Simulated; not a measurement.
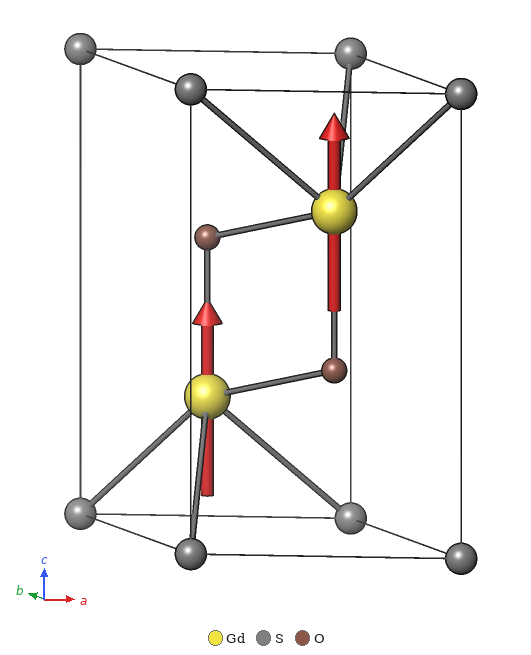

Ball-and-stick drawing of the structure, looking slightly off an axis. Lines trace the edges of the simulation cell. Arrows are the site magnetic moments above 0.25 μB (those induced on non-metal atoms are left out); longer means larger, in their computed directions (spin part only); red points roughly along the largest moment (counted as +), blue roughly against it and purple across it.

This is the state reached for Gd$_{2}$SO$_{2}$. Theory: DFT PBE, spin-orbit coupling, plane waves, PAW. Numerical settings: an energy cutoff of 420 eV, 8×8×4 k-mesh, Gaussian smearing of 0.05 eV, spinor wavefunctions.

> What do the arrows say about the order?

Ferromagnetic (within this cell). Site moments: 2 Gd +6.6 μB. The net spin moment of the whole cell is 13.9 μB, including what lies between the atoms and on sites without an arrow.

The starting point was a structure type known for this compound. It was relaxed at fixed volume with DFT PBE, spin-orbit coupling, plane waves, PAW.

At this level of theory the cell isn't at rest (stretched, at -6 GPa), so its distances can differ from those at equilibrium, the more so the softer the solid, and its magnetic state may change on relaxation.

The PBE fixed-volume relaxation with spin-orbit coupling behind this (5 atoms in its input) took 3.2 min of wall time on 4 threads of Intel Xeon Platinum 8259CL (Skylake/Cascade Lake), with a peak memory of 1.3 GiB. Launch command: `dft run input.yaml --threads 4 --pin off --max-ram 8192MiB --backend cpu --events-out ev --progress --plain --runs-dir out`. The host was shared with other jobs. The program was a development build.
